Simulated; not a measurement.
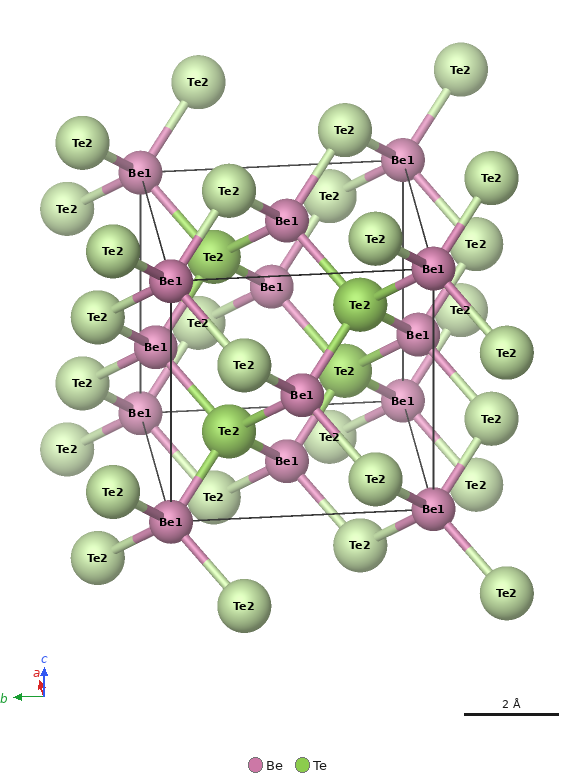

Figure 1. The input geometry (ball-and-stick view of the cell 4 times as large as that of the calculation, set on its symmetry axes, seen at an oblique angle; neighbours outside the cell are drawn fainter; atoms are numbered from 1 in the order of the input). An atom can appear more than once, as a periodic image. Near neighbours in the periodic cell (some may lie outside the picture): Be has 4 Te at 2.45 Å; Te has 4 Be at 2.45 Å.

GW calculation of BeTe

BeTe (2 atoms in the cell), computed with G0W0 on PBE, plane waves, PAW, no spin polarisation.

The structure was built on a prototype by a generator. The geometry comes from this level: r2SCAN (a point of a series of strains). Figures and captions count atoms from 1; the log counts them from 0 in places.

### Output
```
Engine: dft, x86_64-unknown-linux-gnu
Pseudopotentials: kind: paw
Pseudopotential: Be, paw, valence charge 2, recommended cutoff 420 eV (normal), Be.paw
Pseudopotential: Te, paw, valence charge 16, recommended cutoff 420 eV (normal), Te.paw
Functional definition: PBE
  parameter kappa = 0.804
  parameter beta = 0.06672455060314922
  exchange = pbe_x(kappa = kappa, mu = beta*pi^2/3)
  correlation = pbe_c(beta = beta)
Crystal: 2 atoms, lattice volume = 45.264 Å³
Basis set: ecut = 420 eV, 893 PW (Γ)
Bands: 13, of which v1, the nominal top of the filled ones, is band 9 counted from 1 (8 counted from 0)
Symmetry: 24 space group operations
Space group: F-43m (ITA 216), of the structure as read, at distance tolerance 3.6e-5 Å
k-points: 8 of 64 (time reversal used)
Non-local potential: Be, projectors of the file, l = 0: 2, l = 1: 2, l = 2: 1
Non-local potential: Te, projectors of the file, l = 0: 2, l = 1: 2, l = 2: 2, l = 3: 2
PAW form: soft (Blöchl's): semilocal exchange-correlation on the pseudo side does not see the compensation charge
PAW one-centre angular grid: Be, 110 points (default); XC on 64 Gauss nodes
PAW one-centre angular grid: Te, 590 points (default); XC on 64 Gauss nodes
Initial density: superposition of atomic densities (neutral atoms: chi_scale 0, normalization atom), corrected by the library's trained network
Initial wavefunctions: pseudopotential atomic-orbital guess
Functional: x = pbe(κ = 0.804, μ = 0.2195149727645171), c = pbe(β = 0.06672455060314922)
SCF iter   1: F=—  HF=-7073.368523 eV  |F-HF|=—  |Δ(HF+E_count)|=         —  Δρ=1.32e-3  dr2=1.49e-3  ethr=1.77e-3  ⟨swp⟩=4.9  Hψ=572  notcnv=0  defer=10
preconditioner: auto → none  [insulator: Δε(μ)=2.021 eV  Ē_g=10.172 eV  n_scr=14 (ndim 8)  ℏωp=15.6 eV  f_vac=0.010  ε∞_Penn≈3.4]
SCF iter   2: F=—  HF=-7073.368109 eV  |F-HF|=—  |Δ(HF+E_count)|=   4.14e-4  Δρ=6.00e-4  dr2=2.25e-4  ethr=8.29e-6  ⟨swp⟩=2.9  Hψ=250  notcnv=0  defer=14
SCF iter   3: F=—  HF=-7073.368058 eV  |F-HF|=—  |Δ(HF+E_count)|=   5.16e-5  Δρ=2.59e-4  dr2=3.21e-5  ethr=1.25e-6  ⟨swp⟩=2.9  Hψ=183  notcnv=0  defer=13
SCF iter   4: F=—  HF=-7073.368072 eV  |F-HF|=—  |Δ(HF+E_count)|=   1.46e-5  Δρ=6.68e-5  dr2=3.17e-6  ethr=1.79e-7  ⟨swp⟩=3.0  Hψ=176  notcnv=0  defer=10
SCF iter   5: F=—  HF=-7073.368072 eV  |F-HF|=—  |Δ(HF+E_count)|=   3.93e-7  Δρ=1.90e-5  dr2=2.98e-7  ethr=1.76e-8  ⟨swp⟩=2.6  Hψ=170  notcnv=0  defer=10
SCF iter   6: F=-7073.368072 eV  HF=-7073.368072 eV  |F-HF|=3.88e-8  |Δ(HF+E_count)|=   1.10e-7  Δρ=7.11e-6  dr2=4.39e-8  ethr=5.56e-10  ⟨swp⟩=5.6  Hψ=413  notcnv=0
SCF 1 converged in 6 iterations: F = -7073.368072 eV  dr2 = 4.39e-8
  greatest PAW one-centre occupation: 0.998 electrons in one spin orbital (limit 2), on the Te atom at site 1 (counted from 0), in its partial waves of l = 2
NSCF: frozen V_eff on 8 k-points
the band table was solved once the SCF had ended and its energy, with any forces and stress, was formed, with the checks that follow a solve (687 applications of the Hamiltonian). They found nothing against the state; the energy, forces and stress were not computed again (output.eigenvalues in the input reference)
NSCF: frozen V_eff on 8 k-points
G₀W₀ screening: q 1/8
G₀W₀ screening: q 1/8 (q-point 5)
G₀W₀ screening: q 3/8 (q-point 6)
G₀W₀ screening: q 3/8 (q-point 2)
G₀W₀ screening: q 5/8 (q-point 4)
G₀W₀ screening: q 5/8 (q-point 8)
G₀W₀ screening: q 7/8 (q-point 3)
G₀W₀ screening: q 7/8
G₀W₀ self-energy: k 1/5
G₀W₀ self-energy: k 2/5
G₀W₀ self-energy: k 3/5
G₀W₀ self-energy: k 4/5
G₀W₀ self-energy: k 5/5
NSCF: frozen V_eff on 1 k-points
SCF converged after 6 iterations
Free energy (F): -7073.368072 eV
Harris-Foulkes:  -7073.368072 eV  (|F-HF|=3.88e-8)
Internal energy: -7073.368072 eV  (E = F + TS)
E sigma→0 (E₀):  -7073.368072 eV
Fermi energy:    7.251925 eV
--- Per-component energies (eV) ---
  E_band       = -269.831718
  E_kinetic    = 199.831397
  E_local      = -1381.507317  (includes V_loc(G=0)·N_el)
  E_nonlocal   = -305.167428
  E_hartree    = 861.997425
  E_xc         = -143.285294
  E_vxc        = -124.031332  (∫ρ·V_xc dr)
  E_paw        = -4722.810965  (= ΣΔE_a)
  E_vpaw       = -382.959652  (= ΣTr[D̂ρ^β])
  E_aug_tail   = -0.000180  (compensation charges beyond the density's cutoff)
  E_ewald      = -1582.425709
  E_smearing   = -0.000000  (= −TS)
  E_closure    = 0.000000  (closes the sum)
  Σ components = -7073.368072   (vs F -7073.368072, Δ=0.00e0)
--- Band table (eV; the first three rows and the last of 8) ---
  k-point 0: bands = ["-28.9221", "-28.9221", "-28.9221", "-28.9102", "-28.9102", "-4.9561", "7.2519", "7.2519", "7.2519", "10.8784", "10.8784", "10.8784", "10.9775"]
  k-point 1: bands = ["-28.9212", "-28.9207", "-28.9207", "-28.9099", "-28.9099", "-4.4127", "3.9798", "6.5928", "6.5928", "10.5401", "11.7440", "11.7440", "14.2193"]
  k-point 2: bands = ["-28.9203", "-28.9196", "-28.9196", "-28.9092", "-28.9092", "-3.6449", "1.7981", "6.1422", "6.1422", "10.2962", "11.8608", "11.8608", "15.0787"]
  k-point 7: bands = ["-28.9200", "-28.9194", "-28.9160", "-28.9109", "-28.9087", "-3.1348", "2.7262", "3.6314", "4.1109", "12.5459", "12.7855", "12.8324", "13.3942"]
--- G₀W₀: contour deformation, 7 samples at zero and on the imaginary axis and 2 off it, 64 q-points, 188 empty bands' worth ---
  eigenvalues of the whole cell's RPA ε∞ on this k-mesh (on a slab, of 1 + 4πα/V) = 9.0318, 9.0318, 9.0318; static W/v taken at q = 0 is 0.110720
  bands read: the sum over 197 bands ends inside a degenerate multiplet in 1 slot, whose members it reads at an even weight; the widest, k=0: bands 197 to 198 (counted from 1) at 1/2 each
  gw.qp_kpoints: band_edges: 5 of 8 stored k-points solved, in 1 pass; an edge of the gap read off the rows below is read off those points alone
    valence top: of the k-points left out ik 5 came nearest to being solved in a further pass, in band 9 (counted from 1, as in the quasiparticle table): it holds the edge there only if its correction is more favourable than any solved in that band by at least 1.182 eV; those differ by 0.106 eV
    conduction bottom: of the k-points left out ik 4 came nearest to being solved in a further pass, in band 10 (counted from 1, as in the quasiparticle table): it holds the edge there only if its correction is more favourable than any solved in that band by at least 0.973 eV; those differ by 0.245 eV
    ik  band        ε_KS         Σx   Σc(E_QP)       V_xc       Z   E_QP_lin       E_QP  E_QP is
     0     8      7.2519   -16.2559     1.1038   -14.3604  0.7896     6.4546     6.4603  root
     0     9      7.2519   -16.2559     1.1038   -14.3604  0.7896     6.4546     6.4603  root
     0    10     10.8784    -6.1300    -4.2850   -10.6904  0.7814    11.1546    11.1537  root
     0    11     10.8784    -6.1300    -4.2850   -10.6904  0.7814    11.1546    11.1537  root
     1     8      6.5928   -15.7982     1.2642   -13.7290  0.7845     5.7812     5.7877  root
     1     9      6.5928   -15.7982     1.2642   -13.7290  0.7845     5.7812     5.7877  root
     1    10     10.5401    -7.1228    -4.3321   -11.6797  0.7856    10.7655    10.7650  root
     1    11     11.7440    -6.2729    -4.5062   -11.0531  0.7763    12.0191    12.0180  root
     2     8      6.1422   -15.7678     1.4526   -13.4820  0.7802     5.3014     5.3090  root
     2     9      6.1422   -15.7678     1.4526   -13.4820  0.7802     5.3014     5.3090  root
     2    10     10.2962    -7.4105    -4.2654   -11.8728  0.7870    10.4935    10.4931  root
     2    11     11.8608    -5.8920    -4.4655   -10.5920  0.7801    12.0960    12.0952  root
     3     8      5.6069   -15.3512     1.5756   -12.9293  0.7762     4.7519     4.7606  root
     3     9      5.6069   -15.3512     1.5756   -12.9293  0.7762     4.7519     4.7606  root
     3    10      9.8793    -5.9552    -3.9993   -10.0898  0.7912    10.0147    10.0145  root
     3    11     11.6510    -6.0062    -4.4545   -10.5957  0.7850    11.7863    11.7860  root
     6     8      4.6580   -15.3832     1.9886   -12.4969  0.7647     3.7479     3.7603  root
     6     9      4.6580   -15.3832     1.9886   -12.4969  0.7647     3.7479     3.7603  root
     6    10      9.2626    -5.3957    -3.8829    -9.3092  0.8018     9.2932     9.2932  root
     6    11      9.9423    -6.2625    -3.9213   -10.2499  0.7934    10.0084    10.0084  root
```

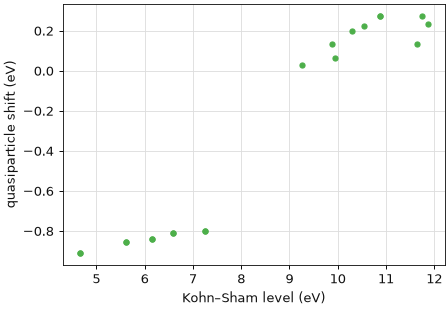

Figure 2. Quasiparticle corrections (linearised) against the Kohn–Sham levels, for the bands and k-points computed. On this mesh the gap goes from 2.01 to 2.83 eV.

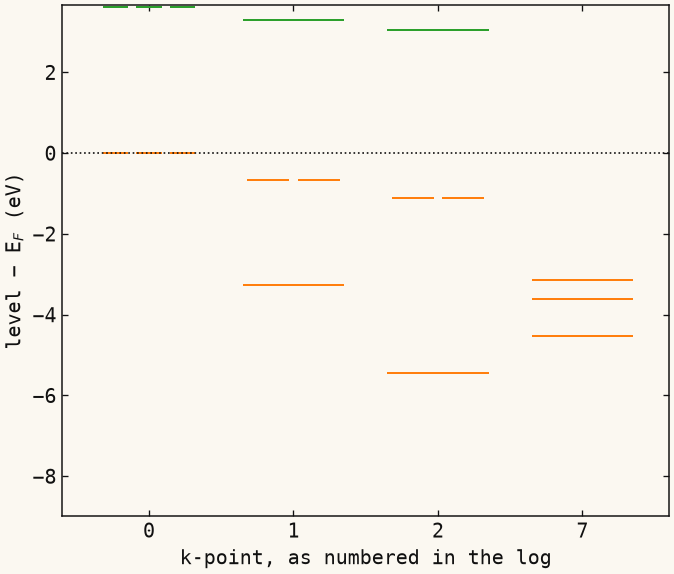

Figure 3. Kohn–Sham levels near the Fermi level (dotted) at the few k-points that the log prints; levels within 0.02 eV of each other stand side by side. Among these points the highest filled and lowest empty levels are 3.04 eV apart; the gap on the full mesh, 2.01 eV, has an edge at a point that isn't printed.

This output came from the following input.

### Input
```yaml
crystal:
  lattice:
    - [0.0, 2.8286236255, 2.8286236255]
    - [2.8286236255, 0.0, 2.8286236255]
    - [2.8286236255, 2.8286236255, 0.0]
  atoms:
    - { symbol: Be, position: [0.0, 0.0, 0.0] }
    - { symbol: Te, position: [0.25, 0.25, 0.25] }
kpoints:
  mp_grid: { grid: [4, 4, 4] }
hamiltonian:
  xc: pbe
scf:
  occupations: { method: fixed }
gw:
  n_empty_bands: 188
  ecut_chi: 150
  qp_bands: [v2, c2]
  qp_kpoints: band_edges
  screening: { model: contour_deformation }
```

### Key numbers

```tsv
quantity	value
outcome	converged
space group (tolerance 0.01 Å)	F-43m (216)
electrons treated	18
free energy	−7073.3681 eV
Fermi energy	7.252 eV
gap on the k-point mesh	2.01 eV
quasiparticle gap on the mesh	2.83 eV
hardware	1 × NVIDIA H100 80GB HBM3, 2 threads of AMD EPYC (Zen 3), 144 GiB of memory available, shared host
wall time	5.2 s (CPU time 7.3 s)
peak memory	1.4 GiB
```

### Notes

The GW levels are not extrapolated in basis or mesh.
